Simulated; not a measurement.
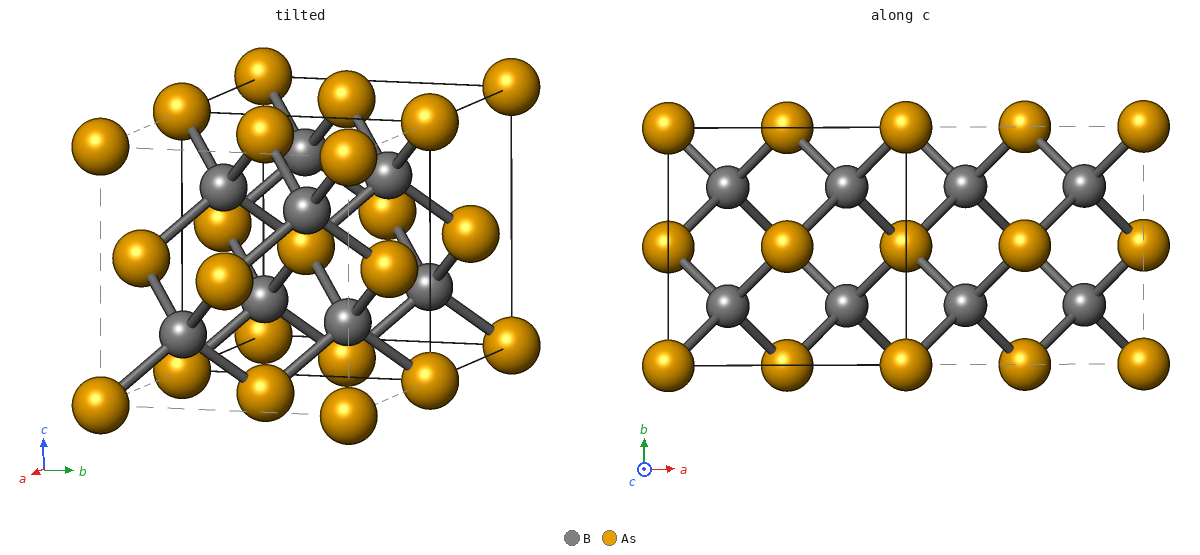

View slightly off an axis and along the c axis, drawn as a ball-and-stick model. The picture spans 2×1×1 cells, one drawn cell (a repeat of the simulation cell) being drawn with solid lines.

BAs, a = 4.77 Å, b = 4.77 Å, c = 4.77 Å, α = 89.78°, β = 89.78°, γ = 89.78°.

Run with DFT, PBE, plane waves, PAW and these settings: cutoff 420 eV, k-points about 0.23 Å⁻¹ apart, Fermi-Dirac smearing of 0.02 eV, no spin polarisation.

**Predict the gap.**

A semiconductor at this level, with a gap of 1.16 eV, indirect; the smallest direct gap is 3.21 eV.

**What is the computed pressure?**

The computed pressure is 3.4 GPa (compressed: it would expand).

Origin of the cell: a structure type filled with these elements by a generator (whether the compound takes this form wasn't checked). The cell was then strained or its atoms displaced on purpose. An electronic-structure calculation with the program was run on it.

Time and hardware: the PBE single point behind this (2 atoms in its input) took 1.4 s of wall time on 4 threads (processor not recorded). The program was a development build.
